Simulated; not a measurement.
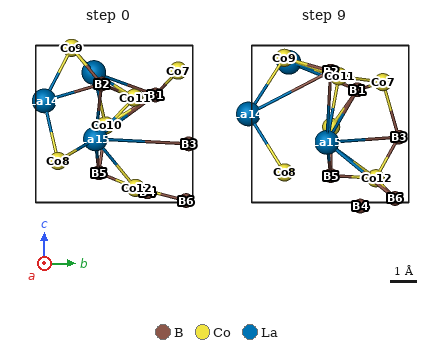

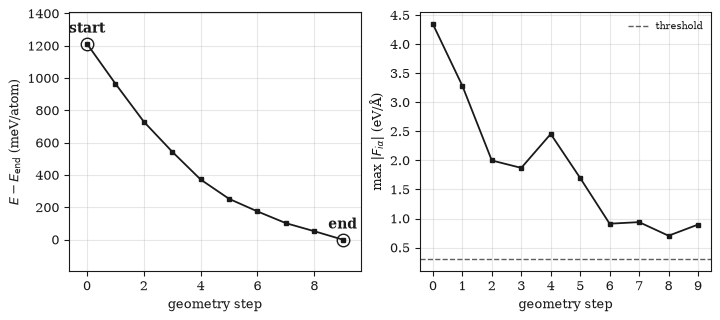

First and last geometry of a relaxation of an amorphous cell of composition LaCo$_{2}$B$_{2}$ (coarse preliminary run), with the history of the run. The picture is a ball-and-stick view of the cell of the calculation, seen along the a axis.

Level of theory: DFT PBE, scalar-relativistic, plane waves, PAW. (plane-wave cutoff 420 eV; k-point mesh 1 × 1 × 1; occupations gaussian; smearing width 0.1 eV; no spin polarisation; atoms relaxed in a fixed cell; force threshold 0.3 eV/Å; at most 10 steps)

Read the history and describe the run.

The relaxation stopped without meeting its thresholds, so the last structure isn't shown to be converged. It used up its limit of 10 steps. The atom that moves furthest is a Co atom (1.23 Å along [−2 3 1]). By element the largest moves are Co 1.23 Å, B 1.15 Å, La 1.10 Å. The lattice vectors keep their values. Some distances before and after: Co–La 4.905 → 3.225 Å, Co–La 4.256 → 2.756 Å, Co–La 2.407 → 3.826 Å, Co–La 4.497 → 3.141 Å. New near contacts form, among them: B–B (2.58 → 1.69 Å), B–B (2.59 → 1.69 Å), B–Co (2.76 → 1.88 Å), B–Co (2.91 → 1.93 Å). Near contacts open, among them: Co–La (2.41 → 3.83 Å), Co–La (2.49 → 3.25 Å), Co–La (2.56 → 3.49 Å). Among the angles between lasting bonds that change: Co–Co–La 137.6° → 76.1°, Co–B–La 176.7° → 127.8°, Co–Co–La 158.3° → 112.9°. After 9 geometry steps the energy has fallen by 1213 meV per atom. Largest force component: 4.3 eV/Å at the start, 0.9 eV/Å at the end. Cost: 7.5 s on 8 threads of Arm Neoverse V1 (shared host), peak memory 0.45 GiB.

Limits of the set-up: the periodic images lie only 6.2 Å apart, so the values are limited by the cell's size; an element that often carries a moment was run without spin polarisation.
